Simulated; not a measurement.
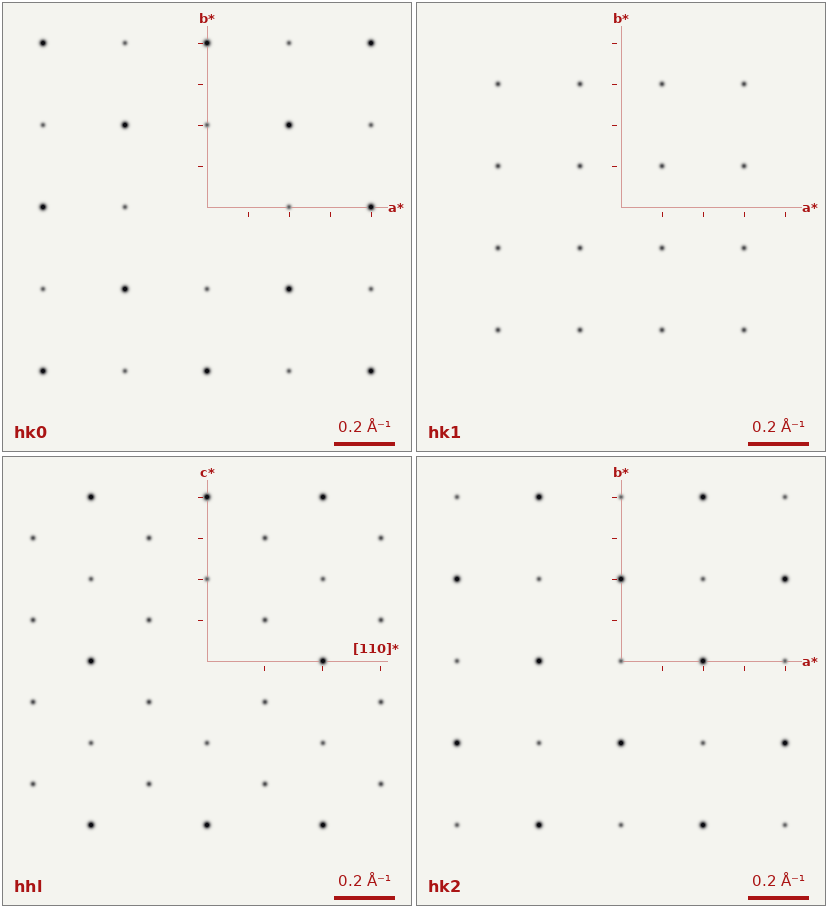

Simulated precession-type sections (neutrons; kinematic intensities, B = 0.5 Å²). The ticks mark integer indices of the conventional cell.

**What cell do the layers give?**

a* = 0.139, b* = 0.139, c* = 0.139 Å⁻¹; the cell is cubic with a = 7.22 Å.

**Which reflection conditions do the layers show?**

Reflections are present only under these conditions. hkl: h + k = 2n, h + l = 2n; hk0: h = 2n, k = 2n; hhl: h + l = 2n; h00: h = 2n. The lattice is face-centred (F).

**Which space groups fit?**

The intensities have Laue symmetry m-3m (the hk0 layer shows 4mm, hk1 shows 4mm). With these conditions the candidates are F432 (No. 209), F-43m (No. 216), Fm-3m (No. 225). Diffraction geometry alone does not choose among them; the structure has Fm-3m. The compound is NdBr2. Structure: the input geometry of an electronic-structure calculation (not necessarily at equilibrium); the starting structure was generated, so it need not be a known form of this composition.

The run behind this (3 atoms in its input, 3 SCF iterations) took 16 s of wall time on 4 threads (processor not recorded). The program was a development build.
